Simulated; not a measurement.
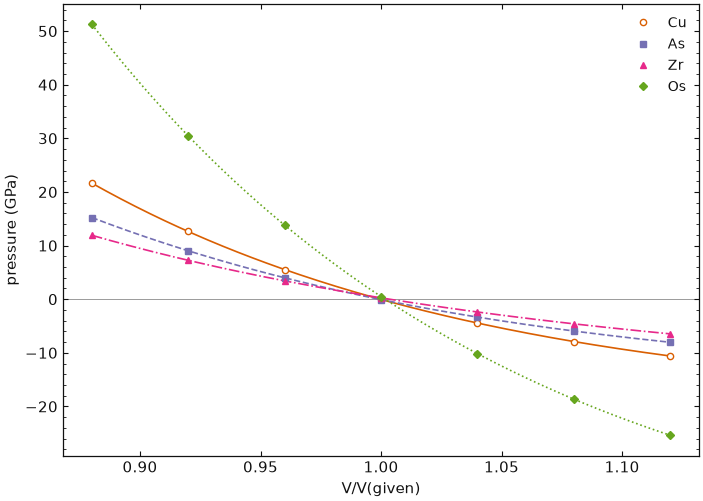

The plot gives the computed pressure against V/V(given), with one curve for each element, for As, Cu, Os and Zr (all in space group Pm-3m (No. 221)).

Computed with an electronic-structure code: plane-wave DFT, scalar-relativistic PAW made under PBE with cores redone for the functional, no dispersion; the given relaxed cell is scaled uniformly, energy at zero smearing counts from the unscaled cell, pressure at the given Fermi-Dirac smearing is positive in compression. Level: PBEsol, no spin polarisation.

```
       setting   value
   wave cutoff  420 eV
smearing width  0.1 eV
```

Settings that differ: Cu: k mesh 15×15×15; As: k mesh 13×13×13; Zr: k mesh 12×12×12; Os: k mesh 14×14×14; V(given) differs: Cu 13.14 Å³/atom, As 19.51 Å³/atom, Zr 23.50 Å³/atom, Os 16.21 Å³/atom.

> Order the curves by fitted bulk modulus, smallest first.

Zr 71, As 92, Cu 124, Os 296 GPa.

> For Cu: read off the course of the pressure.

It falls from 21.65 GPa at V/V(given) 0.88 to −10.60 GPa at 1.12, and changes sign near 1.00.

> For As: what does the pressure do across the range?

It falls from 15.23 GPa at V/V(given) 0.88 to −8.04 GPa at 1.12, and changes sign near 1.00.

Run times: 28 timed runs behind this (PBEsol equation of state) took 0.71 to 1.6 s of wall time each (median 0.91 s), on 2 threads of Arm Neoverse V1 (where recorded). Some hosts were shared, and the program was a development build.
